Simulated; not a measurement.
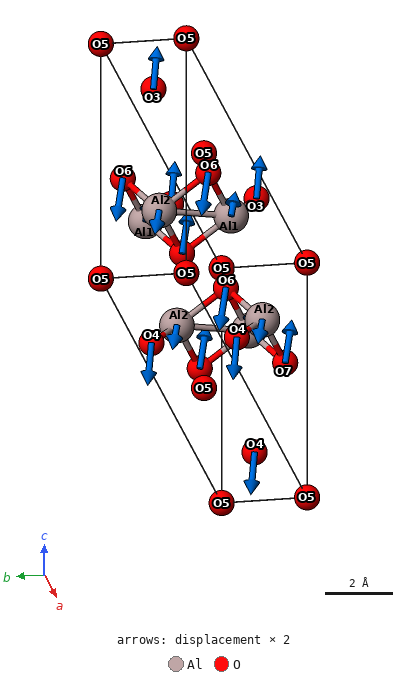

This is a relaxation of crystalline Al2O5 (a generated structure, set up in C2/m) (coarse preliminary run). The starting structure is drawn; blue arrows show the displacements (the part carried along by the change of the cell is left out), magnified 2 times.

A ball-and-stick model of the conventional cell (2 times the calculation's cell), seen from a free direction. Lengths and directions refer to the drawn axes.

Theory: DFT PBE, scalar-relativistic, plane waves, PAW. Set-up: plane-wave cutoff 420 eV; k-point mesh 8 × 8 × 4; occupations gaussian; smearing width 0.1 eV; no spin polarisation; cell and atoms relaxed; force threshold 0.05 eV/Å; at most 80 steps.

**Which element moves most?**

Oxygen: up to 0.71 Å, against 0.42 Å for aluminium.

**Describe the change and its energy.**

The largest moves relative to the cell, 0.71 Å, are those of O6 and O7. O6 goes along [−1 0 −3]. By element the largest moves are O 0.71 Å, Al 0.42 Å. The drawn cell changes as follows: a 9.735 → 10.739 Å (+10.3 %), b 2.895 → 3.019 Å (+4.3 %), c 7.083 → 7.966 Å (+12.5 %), β 127.4° → 135.8°; the volume changes by +13.6 %. Among the contacts that change: Al1–Al2 2.360 → 2.666 Å, Al1–O7 1.859 → 1.778 Å, Al1–O6 1.848 → 1.896 Å, Al1–O3 1.777 → 1.791 Å. Bond angles that change, for instance: O3–Al1–O6 118.9° → 138.7°, O6–Al1–O7 100.9° → 87.0°, Al1–O7–Al2 79.1° → 93.0°. The space group stays C2/m (No. 12). Over 12 accepted moves (15 points after the start) the energy falls by 341 meV per atom. Largest force component: 3.3 eV/Å at the start, 0.047 eV/Å at the end. The pressure goes from −2.20 to 0.02 GPa. At 3 points the geometry stayed and the basis and grid were re-selected for the new cell (energy shift of 6.9 meV per atom at most each time).

Limits of the set-up: without a dispersion correction the spacing of layers or molecules that only dispersion holds together is unreliable.

Timing: the PBE cell relaxation behind this (7 atoms in its input) took 84 s on 4 threads of Intel Xeon at 2.5 GHz (Skylake/Cascade Lake), with a peak memory of 0.51 GiB. Launch command: `dft run input.yaml --threads 4 --pin off --max-ram 12288MiB --backend cpu --events-out ev --progress --plain --runs-dir out`. The host was shared, and the program was a development build.
